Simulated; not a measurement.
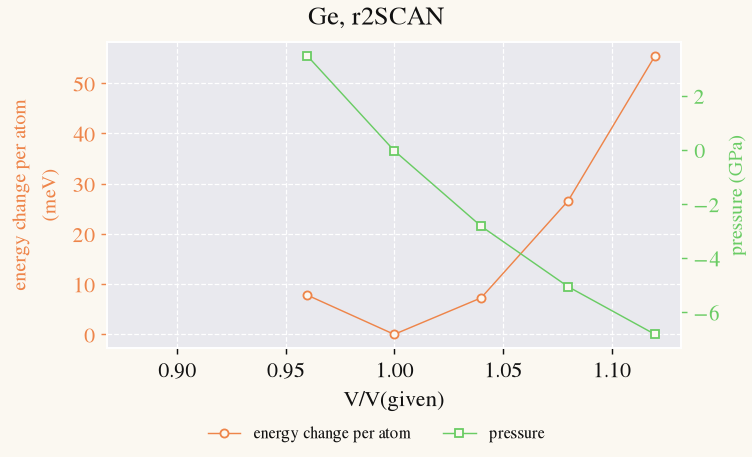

The plot gives the computed energy change per atom and pressure against V/V(given) for Ge, space group Pm-3m (No. 221).

Cell as given: a = 2.682 Å, b = 2.682 Å, c = 2.682 Å, α = 90.00°, β = 90.00°, γ = 90.00°; 1 atom.

Method: plane-wave DFT, scalar-relativistic PAW made under PBE with cores redone for the functional, no dispersion; the given relaxed cell is scaled uniformly, energy at zero smearing counts from the unscaled cell, pressure at the given Fermi-Dirac smearing is positive in compression. Level: r2SCAN, no spin polarisation.

wave cutoff 500 eV; smearing width 0.1 eV; k mesh 13×13×13.

V(given) is 19.28 Å³/atom.

The points at V/V(given) 0.88 and 0.92 are left out of the plot. What values does the calculation give there?

```tsv
V/V(given)	energy change per atom (meV)	pressure (GPa)
0.88	85.25	13.40
0.92	34.62	7.87
```

Cost: 7 timed runs behind this (r2SCAN equation of state) needed 2.9 to 6.6 s of wall time each (median 5 s), on one thread of Intel Xeon Platinum 8259CL (Skylake/Cascade Lake). The hosts were shared with other jobs. The program was a development build.
